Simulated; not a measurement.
# Geometry relaxation, with input and output: SiO₂ (part 2 of 2)

SiO₂ (P4₁22, 12 atoms in the cell); DFT PBE, scalar-relativistic, plane waves, PAW, no spin polarisation; cutoff 420 eV, 4×4×4 k-mesh, Gaussian smearing of 0.1 eV. The structure was made by a generator, so it may or may not be a known phase.

Geometry of the input (Å; fractional positions):
```
6.2995  0.0000  0.0000
0.0000  6.2995  0.0000
0.0000  0.0000  4.8635
Si 0.3385  0.0000  0.7500
Si 0.6615  0.0000  0.2500
Si 0.0000  0.3385  0.0000
Si 0.0000  0.6615  0.5000
O  0.5000  0.0000  0.5000
O  0.5000  0.0000  0.0000
O  0.1692  0.1692  0.8750
O  0.1692  0.8308  0.6250
O  0.8308  0.1692  0.1250
O  0.8308  0.8308  0.3750
O  0.0000  0.5000  0.7500
O  0.0000  0.5000  0.2500
```

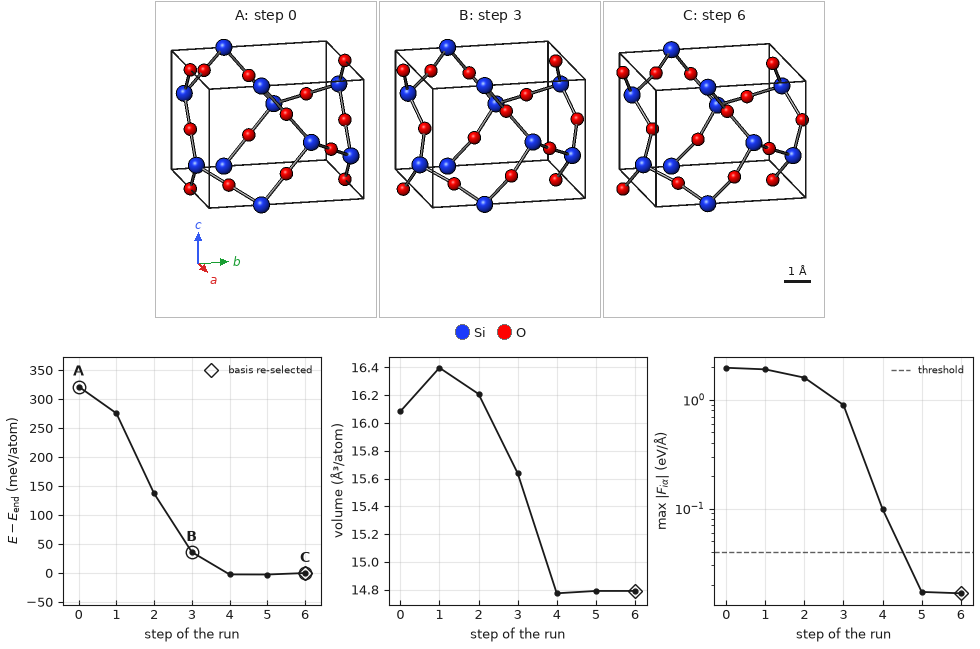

**Figure 1.** Frames of the relaxation (ball-and-stick view of the cell of the calculation, seen slightly off an axis) above the curves, on which the letters mark them (the first geometry is step 0 here and step 1 in the log).

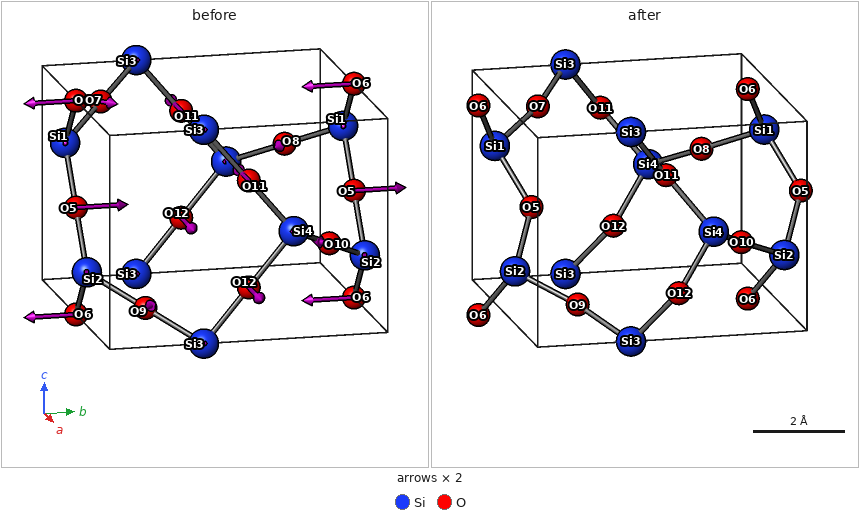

**Figure 2.** Before (left) and after (right) the relaxation, at one scale (ball-and-stick view of the cell of the calculation, seen slightly off an axis). The pink arrows give the displacements (without the part carried along by the change of the cell), magnified 2 times. The largest moves relative to the cell, 0.60 Å, are those of O5, O6, O11 and O12. By element the largest moves are O 0.60 Å, Si 0.05 Å. Cell: a = b 6.300 → 6.103 Å (−3.1 %), c 4.863 → 4.765 Å (−2.0 %). Volume −8.0 %. Distances before and after: Si1–O5 1.585 → 1.631 Å, Si1–O7 1.626 → 1.621 Å. Among the angles that change: Si1–O6–Si2 180.0° → 136.8°, O5–Si2–O9 135.0° → 108.7°, Si1–O7–Si3 180.0° → 165.9°. The space group stays P4_122 (No. 91). The energy falls by 324 meV per atom in 5 geometry steps. The largest force component goes from 2 to 0.017 eV/Å. Pressure: 7.14 GPa at the start and −0.20 GPa at the end. A last SCF at the same geometry on a re-selected plane-wave basis shifts the energy by +2.5 meV per atom. (Atoms are counted from 1 in the order of the input.)

```
basis re-selected at this cell: Δ(F+E_penalty+E_count) = +3.010e-2 eV, ΔP = -0.339 GPa vs the last step (what re-selecting the basis moved, of the pressure what is left beyond the Pulay correction that the steps carried, after the strain that the cell walked since its last selection, with what the two solves' SCF thresholds leave and, on support functions, any second-order correction that the steps lacked; it is no measure of the basis error at this ecutwfc). The dense FFT grid was sized anew with the basis: this SCF ran on 45×45×32 points, the steps before it on 45×45×36, so part of this shift can come from that change (see relax.cell in the input reference). This SCF's stress stands 2.66e-1 GPa from its target on what of the cell is left free (relax.cell.stress_tol is 4.00e-1 GPa) and its largest allowed force component is 1.66e-2 eV/Å (relax.f_tol is 4.00e-2 eV/Å): within both
SCF converged after 5 iterations
Free energy (F): -7096.189537 eV
Harris-Foulkes:  -7096.189537 eV  (|F-HF|=1.24e-10)
Internal energy: -7096.189537 eV  (E = F + TS)
E sigma→0 (E₀):  -7096.189537 eV
Fermi energy:    3.898084 eV
--- Per-component energies (eV) ---
  E_band       = -367.182910
  E_kinetic    = 1605.296337
  E_local      = -4619.460256  (includes V_loc(G=0)·N_el)
  E_nonlocal   = 479.118370
  E_hartree    = 1709.914879
  E_xc         = -815.353162
  E_vxc        = -946.175111  (∫ρ·V_xc dr)
  E_paw        = -3324.455348  (= ΣΔE_a)
  E_vpaw       = -305.812003  (= ΣTr[D̂ρ^β])
  E_aug_tail   = 0.020826  (compensation charges beyond the density's cutoff)
  E_ewald      = -2131.271183
  E_smearing   = -0.000000  (= −TS)
  E_closure    = 0.000000  (closes the sum)
  Σ components = -7096.189537   (vs F -7096.189537, Δ=0.00e0)
--- Forces (eV/Å), atoms counted from 1 ---
  atom   1  Si     0.00683787    -0.00000000     0.00000000
  atom   2  Si    -0.00683787     0.00000000     0.00000000
  atom   3  Si    -0.00000000     0.00683787     0.00000000
  atom   4  Si    -0.00000000    -0.00683787    -0.00000000
  atom   5  O      0.00000000     0.01660243     0.00000000
  atom   6  O      0.00000000    -0.01660243    -0.00000000
  atom   7  O     -0.01106638    -0.01106638    -0.00000000
  atom   8  O     -0.01106638     0.01106638     0.00000000
  atom   9  O      0.01106638    -0.01106638     0.00000000
  atom  10  O      0.01106638     0.01106638    -0.00000000
  atom  11  O     -0.01660243     0.00000000     0.00000000
  atom  12  O      0.01660243     0.00000000     0.00000000
  max |Σ_I F_I| component: 1.04e-17 eV/Å
--- Stress (GPa, compression-positive) ---
       -0.266122       0.000000       0.000000
        0.000000      -0.266122      -0.000000
        0.000000      -0.000000      -0.064404
  P = ⅓ Tr σ = -0.1989 GPa (-1.989 kbar)
--- Band table (eV; the first three rows and the last of 18) ---
  k-point 0: bands = ["-18.1809", "-17.2600", "-16.8125", "-16.8125", "-16.2066", "-16.1466", "-16.0875", "-16.0875", "-7.2253", "-7.2253", "-6.3797", "-4.5031", "-4.2420", "-4.2420", "-3.9538", "-3.8761", "-1.8837", "-1.6039", "-1.4573", "-1.4573", "-1.1528", "-1.1528", "-0.9647", "-0.6296", "-0.6296", "-0.4971", "0.3044", "0.3044", "0.3540", "0.4578", "0.6669", "1.1411", "6.6551", "9.6146", "9.8401", "9.8401", "10.0725", "10.8740", "11.0633", "11.0633", "12.1400", "12.7750", "13.1718", "13.1882"]
  k-point 1: bands = ["-18.0301", "-17.1551", "-17.1341", "-16.6911", "-16.2212", "-16.1641", "-16.1478", "-16.1181", "-7.5513", "-6.7113", "-6.2950", "-4.5900", "-4.5812", "-4.2572", "-3.7132", "-3.6395", "-1.7937", "-1.7673", "-1.7627", "-1.7069", "-1.1821", "-0.8252", "-0.7284", "-0.6345", "-0.6148", "-0.5830", "0.0383", "0.1824", "0.2116", "0.7439", "0.8436", "1.0156", "7.3734", "9.8535", "10.2168", "10.2591", "10.3151", "10.4089", "11.1455", "11.3049", "11.6499", "11.9931", "12.2602", "12.9773"]
  k-point 2: bands = ["-17.6326", "-17.6326", "-16.8478", "-16.8478", "-16.2392", "-16.2392", "-16.1447", "-16.1447", "-7.2765", "-7.2765", "-5.1411", "-5.1411", "-4.6629", "-4.6629", "-3.4237", "-3.4237", "-1.9228", "-1.9228", "-1.7055", "-1.7055", "-1.2696", "-1.2696", "-0.5980", "-0.5980", "-0.3142", "-0.3142", "-0.1621", "-0.1621", "0.5637", "0.5637", "0.9449", "0.9449", "8.8894", "8.8894", "10.4211", "10.4211", "10.8661", "10.8661", "11.5854", "11.5854", "11.5899", "11.5899", "11.8440", "11.8440"]
  k-point 17: bands = ["-17.5667", "-17.5667", "-16.9691", "-16.9691", "-16.1832", "-16.1832", "-16.1534", "-16.1534", "-6.9955", "-6.9955", "-5.7791", "-5.7791", "-4.0386", "-4.0386", "-3.8487", "-3.8487", "-2.2319", "-2.2319", "-1.3790", "-1.3790", "-1.0183", "-1.0183", "-0.8809", "-0.8809", "0.0715", "0.0715", "0.2373", "0.2373", "0.3003", "0.3003", "0.6726", "0.6726", "9.5019", "9.5019", "10.3894", "10.3894", "10.5788", "10.5788", "10.5918", "10.5918", "11.7175", "11.7175", "11.7818", "11.7818"]
--- Relaxed structure (6 steps of the walk, 6 accepted, 1 SCFs on fresh bases) ---
  F+E_penalty+E_count = -7096.18953680 eV   max|allowed force component| = 1.660e-2 eV/Å   (the final SCF, on the basis selected at the relaxed cell)
  cell:  # Å, volume = 177.4897 Å³
    - [6.1034613713145305, 0.0, 0.0]
    - [0.0, 6.1034613713145305, -1.2596377141666243e-33]
    - [0.0, -9.724872088720015e-34, 4.764537693398654]
  atoms:
    - { symbol: Si, position: [0.3463542797044428, 0.0, 0.7499999999999999] }
    - { symbol: Si, position: [0.6536457202955572, 0.0, 0.24999999999999997] }
    - { symbol: Si, position: [-9.179147791855945e-20, 0.3463542797044428, 1.0691058840368783e-50] }
    - { symbol: Si, position: [-9.179147791855945e-20, 0.6536457202955572, 0.49999999999999994] }
    - { symbol: O, position: [0.49999999999999994, 0.09844467833528817, 0.49999999999999994] }
    - { symbol: O, position: [0.49999999999999994, -0.09844467833528817, 0.0] }
    - { symbol: O, position: [0.19620453998955673, 0.19620453998955673, 0.875] }
    - { symbol: O, position: [0.19620453998955673, 0.8037954600104431, 0.625] }
    - { symbol: O, position: [0.8037954600104431, 0.19620453998955673, 0.12499999999999999] }
    - { symbol: O, position: [0.8037954600104431, 0.8037954600104431, 0.37499999999999994] }
    - { symbol: O, position: [-0.09844467833528817, 0.49999999999999994, 0.7499999999999999] }
    - { symbol: O, position: [0.09844467833528817, 0.49999999999999994, 0.24999999999999997] }
```

Trajectory as extended XYZ (Å, eV, eV/Å), 7 frames, from step=1 to step=7:
```
12
Lattice="6.2995 0.0000 0.0000 0.0000 6.2995 0.0000 0.0000 0.0000 4.8635" Properties=species:S:1:pos:R:3:forces:R:3 step=1 energy=-7092.32784 pressure_GPa=7.14
Si    2.1323    0.0000    3.6476   -1.8414   0.0000   0.0000
Si    4.1672    0.0000    1.2159    1.8414   0.0000   0.0000
Si    0.0000    2.1323    0.0000    0.0000  -1.8414   0.0000
Si    0.0000    4.1672    2.4317    0.0000   1.8414   0.0000
O     3.1498    0.0000    2.4317    0.0000   1.9683   0.0000
O     3.1498    0.0000    0.0000    0.0000  -1.9683   0.0000
O     1.0661    1.0661    4.2555    0.7970   0.7970   0.0000
O     1.0661    5.2334    3.0397    0.7970  -0.7970   0.0000
O     5.2334    1.0661    0.6079   -0.7970   0.7970   0.0000
O     5.2334    5.2334    1.8238   -0.7970  -0.7970   0.0000
O     0.0000    3.1498    3.6476   -1.9683   0.0000   0.0000
O     0.0000    3.1498    1.2159    1.9683   0.0000   0.0000
12
Lattice="6.3259 0.0000 0.0000 0.0000 6.3259 0.0000 0.0000 0.0000 4.9172" Properties=species:S:1:pos:R:3:forces:R:3 step=2 energy=-7092.88031 pressure_GPa=3.00
Si    2.1366    0.0000    3.6879   -1.1443   0.0000   0.0000
Si    4.1893    0.0000    1.2293    1.1443   0.0000   0.0000
Si    0.0000    2.1366    0.0000    0.0000  -1.1443   0.0000
Si    0.0000    4.1893    2.4586    0.0000   1.1443   0.0000
O     3.1630    0.0430    2.4586    0.0000   1.9032   0.0000
O     3.1630   -0.0430    0.0000    0.0000  -1.9032   0.0000
O     1.0820    1.0820    4.3025    0.6937   0.6937   0.0000
O     1.0820    5.2439    3.0732    0.6937  -0.6937   0.0000
O     5.2439    1.0820    0.6146   -0.6937   0.6937   0.0000
O     5.2439    5.2439    1.8439   -0.6937  -0.6937   0.0000
O    -0.0430    3.1630    3.6879   -1.9032   0.0000   0.0000
O     0.0430    3.1630    1.2293    1.9032   0.0000   0.0000
12
Lattice="6.2739 0.0000 0.0000 0.0000 6.2739 0.0000 0.0000 0.0000 4.9416" Properties=species:S:1:pos:R:3:forces:R:3 step=3 energy=-7094.54125 pressure_GPa=0.13
Si    2.1239    0.0000    3.7062   -0.1193   0.0000   0.0000
Si    4.1500    0.0000    1.2354    0.1193   0.0000   0.0000
Si    0.0000    2.1239    0.0000    0.0000  -0.1193   0.0000
Si    0.0000    4.1500    2.4708    0.0000   0.1193   0.0000
O     3.1369    0.2419    2.4708    0.0000   1.5972   0.0000
O     3.1369   -0.2419    0.0000    0.0000  -1.5972   0.0000
O     1.1241    1.1241    4.3239    0.4699   0.4699   0.0000
O     1.1241    5.1498    3.0885    0.4699  -0.4699   0.0000
O     5.1498    1.1241    0.6177   -0.4699   0.4699   0.0000
O     5.1498    5.1498    1.8531   -0.4699  -0.4699   0.0000
O    -0.2419    3.1369    3.7062   -1.5972   0.0000   0.0000
O     0.2419    3.1369    1.2354    1.5972   0.0000   0.0000
12
Lattice="6.2140 0.0000 0.0000 0.0000 6.2140 0.0000 0.0000 0.0000 4.8601" Properties=species:S:1:pos:R:3:forces:R:3 step=4 energy=-7095.75470 pressure_GPa=-0.89
Si    2.1215    0.0000    3.6451    0.1050   0.0000   0.0000
Si    4.0924    0.0000    1.2150   -0.1050   0.0000   0.0000
Si    0.0000    2.1215    0.0000    0.0000   0.1050   0.0000
Si    0.0000    4.0924    2.4301    0.0000  -0.1050   0.0000
O     3.1070    0.4368    2.4301    0.0000   0.8949   0.0000
O     3.1070   -0.4368    0.0000    0.0000  -0.8949   0.0000
O     1.1621    1.1621    4.2526    0.2707   0.2707   0.0000
O     1.1621    5.0519    3.0376    0.2707  -0.2707   0.0000
O     5.0519    1.1621    0.6075   -0.2707   0.2707   0.0000
O     5.0519    5.0519    1.8225   -0.2707  -0.2707   0.0000
O    -0.4368    3.1070    3.6451   -0.8949   0.0000   0.0000
O     0.4368    3.1070    1.2150    0.8949   0.0000   0.0000
12
Lattice="6.0855 0.0000 0.0000 0.0000 6.0855 0.0000 0.0000 0.0000 4.7871" Properties=species:S:1:pos:R:3:forces:R:3 step=5 energy=-7096.21747 pressure_GPa=-0.26
Si    2.1122    0.0000    3.5904    0.0456   0.0000   0.0000
Si    3.9734    0.0000    1.1968   -0.0456   0.0000   0.0000
Si    0.0000    2.1122    0.0000    0.0000   0.0456   0.0000
Si    0.0000    3.9734    2.3936    0.0000  -0.0456   0.0000
O     3.0428    0.6102    2.3936    0.0000  -0.0988   0.0000
O     3.0428   -0.6102    0.0000    0.0000   0.0988   0.0000
O     1.1971    1.1971    4.1887   -0.0121  -0.0121   0.0000
O     1.1971    4.8885    2.9920   -0.0121   0.0121   0.0000
O     4.8885    1.1971    0.5984    0.0121  -0.0121   0.0000
O     4.8885    4.8885    1.7952    0.0121   0.0121   0.0000
O    -0.6102    3.0428    3.5904    0.0988   0.0000   0.0000
O     0.6102    3.0428    1.1968   -0.0988   0.0000   0.0000
12
Lattice="6.1035 0.0000 0.0000 0.0000 6.1035 0.0000 0.0000 0.0000 4.7645" Properties=species:S:1:pos:R:3:forces:R:3 step=6 energy=-7096.21964 pressure_GPa=0.14
Si    2.1140    0.0000    3.5734    0.0070   0.0000   0.0000
Si    3.9895    0.0000    1.1911   -0.0070   0.0000   0.0000
Si    0.0000    2.1140    0.0000    0.0000   0.0070   0.0000
Si    0.0000    3.9895    2.3823    0.0000  -0.0070   0.0000
O     3.0517    0.6009    2.3823    0.0000   0.0171   0.0000
O     3.0517   -0.6009    0.0000    0.0000  -0.0171   0.0000
O     1.1975    1.1975    4.1690   -0.0109  -0.0109   0.0000
O     1.1975    4.9059    2.9778   -0.0109   0.0109   0.0000
O     4.9059    1.1975    0.5956    0.0109  -0.0109   0.0000
O     4.9059    4.9059    1.7867    0.0109   0.0109   0.0000
O    -0.6009    3.0517    3.5734   -0.0171   0.0000   0.0000
O     0.6009    3.0517    1.1911    0.0171   0.0000   0.0000
12
Lattice="6.1035 0.0000 0.0000 0.0000 6.1035 0.0000 0.0000 0.0000 4.7645" Properties=species:S:1:pos:R:3:forces:R:3 step=7 energy=-7096.18954 pressure_GPa=-0.20
Si    2.1140    0.0000    3.5734    0.0068   0.0000   0.0000
Si    3.9895    0.0000    1.1911   -0.0068   0.0000   0.0000
Si    0.0000    2.1140    0.0000    0.0000   0.0068   0.0000
Si    0.0000    3.9895    2.3823    0.0000  -0.0068   0.0000
O     3.0517    0.6009    2.3823    0.0000   0.0166   0.0000
O     3.0517   -0.6009    0.0000    0.0000  -0.0166   0.0000
O     1.1975    1.1975    4.1690   -0.0111  -0.0111   0.0000
O     1.1975    4.9059    2.9778   -0.0111   0.0111   0.0000
O     4.9059    1.1975    0.5956    0.0111  -0.0111   0.0000
O     4.9059    4.9059    1.7867    0.0111   0.0111   0.0000
O    -0.6009    3.0517    3.5734   -0.0166   0.0000   0.0000
O     0.6009    3.0517    1.1911    0.0166   0.0000   0.0000
```

The PBE cell relaxation behind this (12 atoms in its input) took 1.9 min on one thread of Arm Neoverse V1, with a peak memory of 0.42 GiB. Launch command: `dft run input.yaml --threads 1 --pin off --max-ram 2560MiB --backend cpu --events-out ev --progress --plain --runs-dir out`. The host was shared, and the program was a development build.
